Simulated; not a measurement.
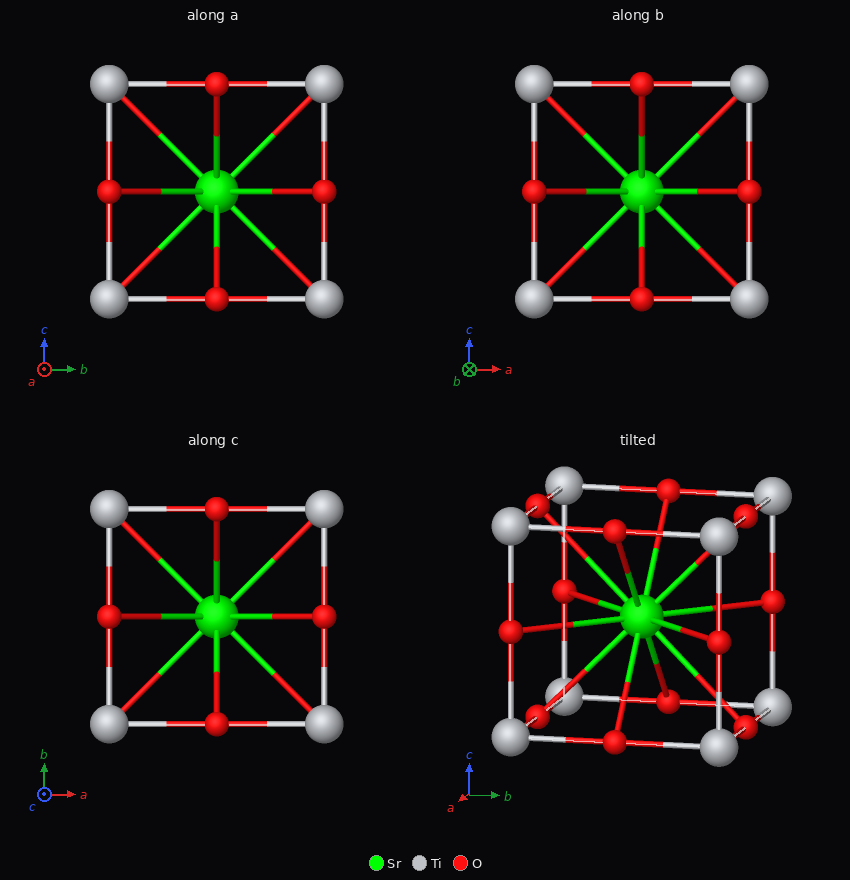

A ball-and-stick rendering, viewed along the a axis, along the b axis, along the c axis and slightly off an axis. The frame is the conventional unit cell; atoms at its boundary are shown with their periodic copies.

Lattice parameters: a = 3.9363 Å, b = 3.9363 Å, c = 3.9363 Å, α = 90.000°, β = 90.000°, γ = 90.000°.

> Reconstruct the structure as a CIF with its space group and independent sites.

```cif
data_structure
_symmetry_space_group_name_H-M 'P m -3 m'
_symmetry_Int_Tables_number 221
_cell_length_a 3.9363
_cell_length_b 3.9363
_cell_length_c 3.9363
_cell_angle_alpha 90.000
_cell_angle_beta 90.000
_cell_angle_gamma 90.000
_cell_volume 60.99
loop_
_atom_site_label
_atom_site_type_symbol
_atom_site_symmetry_multiplicity
_atom_site_Wyckoff_symbol
_atom_site_fract_x
_atom_site_fract_y
_atom_site_fract_z
_atom_site_occupancy
Sr1 Sr 1 b 0.5000 0.5000 0.5000 1
Ti1 Ti 1 a 0.0000 0.0000 0.0000 1
O1 O 3 d 0.0000 0.0000 0.5000 1
```

Starting structure: a structure type filled with these elements by a generator (whether the compound takes this form wasn't checked). Earlier steps of the study, as a rule a relaxation of our own, may have changed the cell and positions, so they can lie some per cent off the listed ones. The program was used for an electronic-structure calculation on it.

The PBE single point behind this (10 atoms in its input) needed 4.9 s (wall time) on one thread of Arm Neoverse V1, with a peak memory of 0.38 GiB. The command was `dft run input.yaml --threads 1 --pin off --max-ram 2560MiB --backend cpu --events-out ev --progress --plain --runs-dir out`. The host was shared, so the time is rough. The program was a development build.
